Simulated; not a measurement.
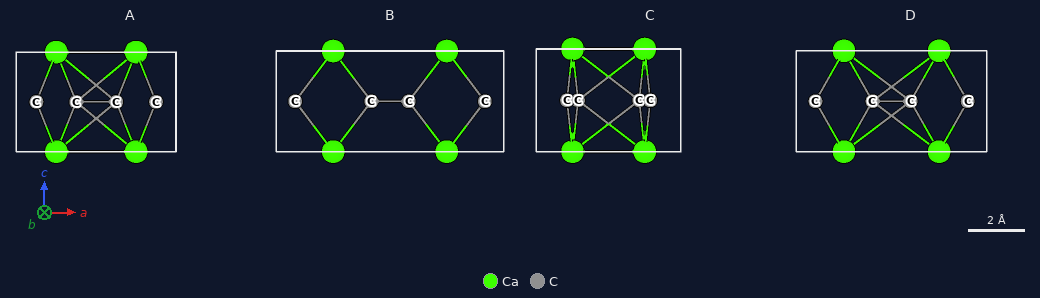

4 geometries from one relaxation of solid CaC$_{2}$ (a generated structure, set up in Cmmm) (coarse preliminary run), in shuffled order. A ball-and-stick model of the conventional cell (2 times the calculation's cell), seen along the b axis. Lengths and directions refer to the drawn axes.

The calculation used DFT PBE, scalar-relativistic, plane waves, PAW. Set-up: plane-wave cutoff 420 eV; k-point mesh 4 × 4 × 6; occupations gaussian; smearing width 0.1 eV; no spin polarisation; cell and atoms relaxed; force threshold 0.04 eV/Å; at most 70 steps.

Q: Put them in the order of the run, from the start to the converged end.

A: C, A, D, B. They are steps 0, 5, 13, 25, at +2116 meV per atom, +254 meV per atom, +77.4 meV per atom relative to the last. After 20 accepted moves (25 points after the start) the energy has fallen by 2116 meV per atom. Largest force component: 3 eV/Å at the start, 0.025 eV/Å at the end. The pressure goes from −7.30 to 0.00 GPa. The line search rejected the trial steps at points 10, 18 of the run, counted from 0. At 3 points the geometry stayed and the basis and grid were re-selected for the new cell (energy shift of 41.6 meV per atom at most each time). The largest moves relative to the cell, 1.06 Å, are those of C atoms. Ca stays in place. The drawn cell changes as follows: a 5.185 → 8.155 Å (+57.3 %), b 11.058 → 8.150 Å (−26.3 %), c 3.685 → 3.613 Å (−2.0 %); the volume changes by +13.6 %. Some distances before and after: Ca–Ca 2.592 → 4.078 Å, C–C 2.196 → 1.345 Å, C–C 2.430 → 1.709 Å, C–Ca 2.416 → 2.555 Å. New near contacts form: C–C (2.20 → 1.34 Å), C–C (2.43 → 1.71 Å). Near contacts open: Ca–Ca (2.59 → 4.08 Å). Among the angles between lasting bonds that change: C–Ca–C 99.4° → 90.0°, Ca–C–Ca 99.4° → 90.0°, C–Ca–C 80.6° → 90.0°. The space group stays Cmmm (No. 65).

The PBE cell relaxation behind this (6 atoms in its input) took 2.5 min on one thread of Arm Neoverse V1, with a peak memory of 0.4 GiB. The command was `dft run input.yaml --threads 1 --pin off --max-ram 2560MiB --backend cpu --events-out ev --progress --plain --runs-dir out`. The host was shared, and the program was a development build.
